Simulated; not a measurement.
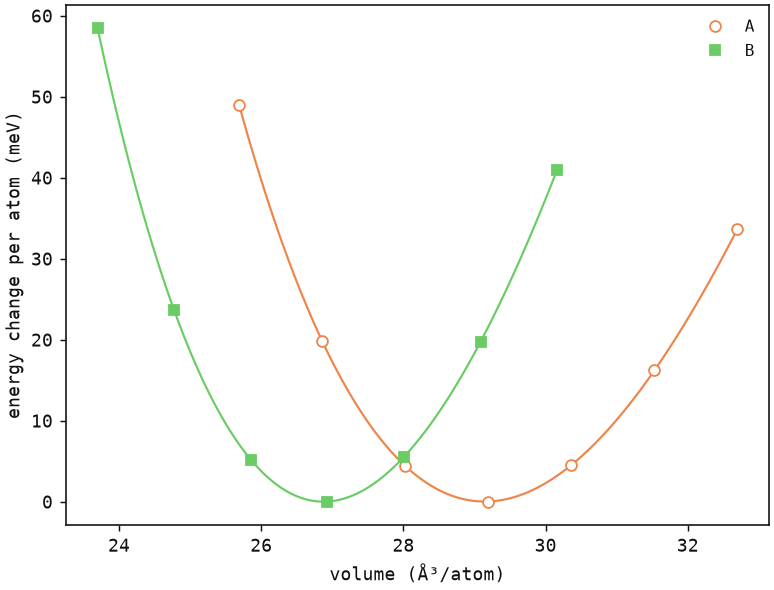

The figure compares two calculations of the energy against volume, each curve from its own zero. The first is for Al, space group Fd-3m (No. 227).

The cell holds 2 atoms.

Calculation: plane-wave DFT, scalar-relativistic PAW made under PBE with cores redone for the functional, no dispersion; the given relaxed cell is scaled uniformly, energy at zero smearing counts from the unscaled cell, pressure at the given Fermi-Dirac smearing is positive in compression. Level: BLYP, no spin polarisation.

```
       setting     value
   wave cutoff    420 eV
smearing width    0.1 eV
        k mesh  10×10×10
```

In the second, the level changes from BLYP to PBEsol, each curve being scaled from that level's own relaxed cell.

Question: Which of A and B is the second calculation, and what did the change do?

Answer: B. The equilibrium volume falls from 29.14 to 26.88 Å³/atom (−7.8 %) and the bulk modulus rises from 30.6 to 40.0 GPa (+31 %).

V0 and the bulk modulus come from third-order Birch–Murnaghan fits.

Wall times with 2 atoms in the input: PBEsol equation of state (7 runs), 0.64 to 1.4 s each on 2 threads of Arm Neoverse V1; BLYP equation of state (7 runs), 0.62 to 1 s each on 2 threads (processor not recorded). This isn't a like-for-like benchmark. Some hosts were shared, so the times are rough. The program was a development build.
